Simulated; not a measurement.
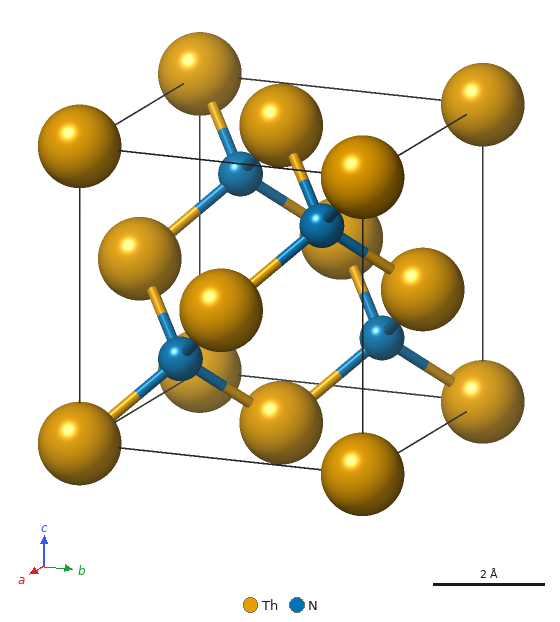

This is crystalline ThN (built on the zincblende type). The picture is a ball-and-stick view of the conventional cell (4 times the calculation's cell), seen slightly off an axis. Lengths and directions refer to the drawn axes.

All numbers below come from DFT PBE, scalar-relativistic, plane waves, PAW. Set-up: plane-wave cutoff 420 eV; k-point mesh 10 × 10 × 10; occupations gaussian; smearing width 0.05 eV; no spin polarisation.

Change: The cell is strained by +1.5 % along [1 −1 0], −1.5 % along [1 1 0], none along the third axis (volume 0.0 %), the atoms keeping their fractional coordinates. No relaxation follows.

Input file:
```yaml
crystal:
  lattice:
    - [0.041673147, 2.7782097977, 2.7782097977]
    - [2.8198829447, 0.0, 2.8198829447]
    - [2.7782097977, 2.7782097977, 0.041673147]
  atoms:
    - { symbol: Th, position: [0.0, 0.0, 0.0] }
    - { symbol: "N", position: [0.25, 0.25, 0.25] }
basis:
  ecutwfc: 420
  ecutrho_ratio: 4
kpoints:
  mp_grid: { grid: [10, 10, 10] }
hamiltonian:
  xc: pbe
scf:
  occupations: { method: gaussian, width: 0.05 }
output:
  forces: true
  stress: true
  eigenvalues: true
```

### What is the effect?

Near-neighbour distances before and after: N–Th 2.406 → 2.382 to 2.430 Å. The space group (tolerance 0.01 Å) goes from F-43m (No. 216) to Imm2 (No. 44). It costs 3.4 meV per atom. Pressure: 0.0 GPa before, 0.1 GPa after. The principal stresses (compression positive) are 1.7 GPa along [1 1 0], 0.1 GPa along c, −1.6 GPa along [1 −1 0]. The largest forces, 0.16 eV/Å, act on Th1 and N2; on N2 it points along −c.

The changed structure in the same view:

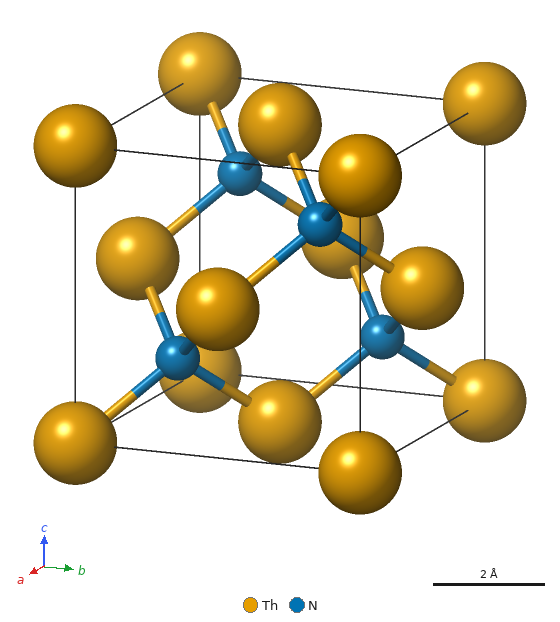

Wall times with 2 atoms in the input: PBE single point, 6 s; PBE elastic-constant run, 65 s. They ran on 2 threads (processor not recorded). This isn't a like-for-like benchmark. The program was a development build.
